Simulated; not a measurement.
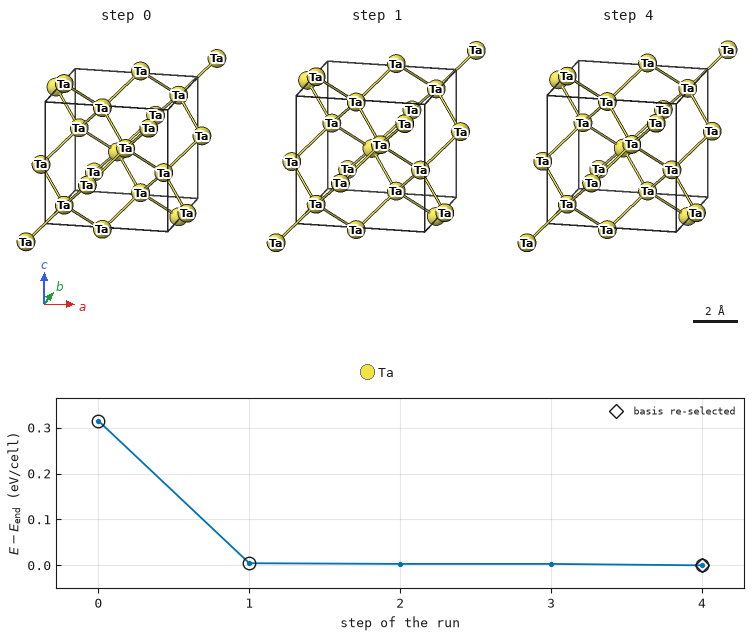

Frames of a relaxation of solid Ta (a generated structure, set up in Fd-3m), marked on the history of the run. Style: ball-and-stick. Shown: the conventional cell (4 times the calculation's cell), slightly off an axis. Lengths and directions refer to the drawn axes.

Phase: diamond.

All numbers below come from DFT, PBE, plane waves (420 eV) with PAW, scalar-relativistic. (plane-wave cutoff 420 eV; k-point mesh 9 × 9 × 9; occupations fermi dirac; smearing width 0.1 eV; no spin polarisation; cell and atoms relaxed; force threshold 0.01 eV/Å; at most 60 steps)

Describe the path.

The atoms keep their places relative to the cell (all moves are under 0.005 Å). Cell: a = b = c 5.800 → 6.106 Å (+5.3 %). Volume +16.7 %. Some distances before and after: Ta–Ta 2.511 → 2.644 Å. The space group stays Fd-3m (No. 227). After 3 accepted moves (4 points after the start) the energy has fallen by 0.315 eV per cell of the calculation. All forces vanish by symmetry, so only the cell relaxes. Pressure: 13.78 GPa at the start and 0.04 GPa at the end. At 1 point the geometry stayed and the basis and grid were re-selected for the new cell (energy shift of 3.1 meV per cell of the calculation at most each time). Energy changes below include the shifts from bases selected anew. From step 0 to 1: volume +15.3 %, energy −0.310 eV per cell of the calculation. From step 1 to 4: volume +1.2 %, energy −4.6 meV per cell of the calculation.

```json
{"step": "0", "E − E(0), meV/atom": "0.00", "pressure, GPa": "13.78", "volume, Å³/atom": "24.386", "note": ""}
{"step": "1", "E − E(0), meV/atom": "-155.13", "pressure, GPa": "0.82", "volume, Å³/atom": "28.129", "note": ""}
{"step": "2", "E − E(0), meV/atom": "-155.88", "pressure, GPa": "0.13", "volume, Å³/atom": "28.404", "note": ""}
{"step": "3", "E − E(0), meV/atom": "-155.89", "pressure, GPa": "0.00", "volume, Å³/atom": "28.455", "note": ""}
{"step": "4", "E − E(0), meV/atom": "-157.45", "pressure, GPa": "0.04", "volume, Å³/atom": "28.455", "note": "same geometry, new basis"}
```

Cost: the PBE relaxation behind this (2 atoms in its input) took 11 s of wall time on one thread of Intel Xeon Platinum 8259CL (Skylake/Cascade Lake). Command: `dft run input.yaml --threads 1 --pin off --max-ram 3584MiB --backend cpu --events-out ev --progress --plain --runs-dir out`. The host was shared, and the program was a development build.
